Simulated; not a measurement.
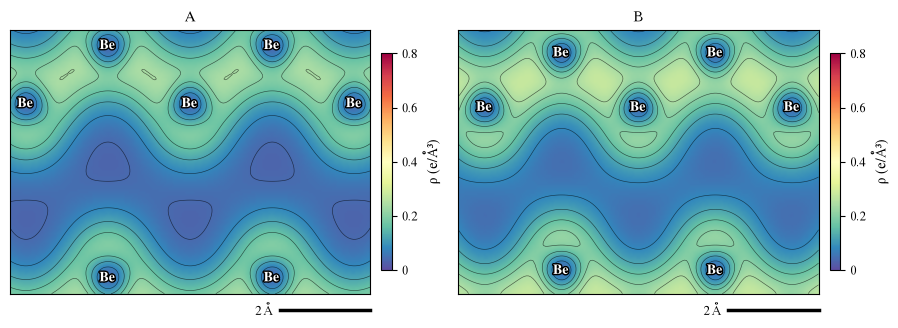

Be. The valence pseudo-density of two cells that differ in size, on the (11̄0) plane of each (indices in the axes of the calculation cell), at one length scale and on one colour scale; one has 13.8 and the other 16.8 Å³ an atom.

The calculation used DFT, r2SCAN, plane waves (500 eV) with PAW, scalar-relativistic.

Core electrons are frozen (PAW), and the valence fields are smoothed inside the atomic spheres.

The larger cell:

```yaml
crystal:
  lattice:
    - [0.00000, 2.56093, 2.56093]
    - [2.56093, 0.00000, 2.56093]
    - [2.56093, 2.56093, 0.00000]
  atoms:
    - { symbol: Be, position: [0.12500, 0.12500, 0.12500] }
    - { symbol: Be, position: [0.87500, 0.87500, 0.87500] }
```

The smaller cell: a = 3.392 Å, b = 3.392 Å, c = 3.392 Å, α = 60.00°, β = 60.00°, γ = 60.00°.

Which panel shows the smaller cell, and what does the compression change?

Answer. Panel B is the smaller cell, by 18 % in volume. From the larger cell to the smaller, the shortest Be–Be contact goes from 2.22 to 2.08 Å, and the density at its midpoint from 0.24 to 0.28 e/Å³; the pressure goes from −4.0 to 4.1 GPa.

Timing: of two timed runs behind this (r2SCAN equation of state; inputs of 2 atoms), the shorter needed 4.7 s of wall time and the longer 5 s, on one thread of Intel Xeon Platinum 8259CL (Skylake/Cascade Lake). The hosts were shared, and the program was a development build.
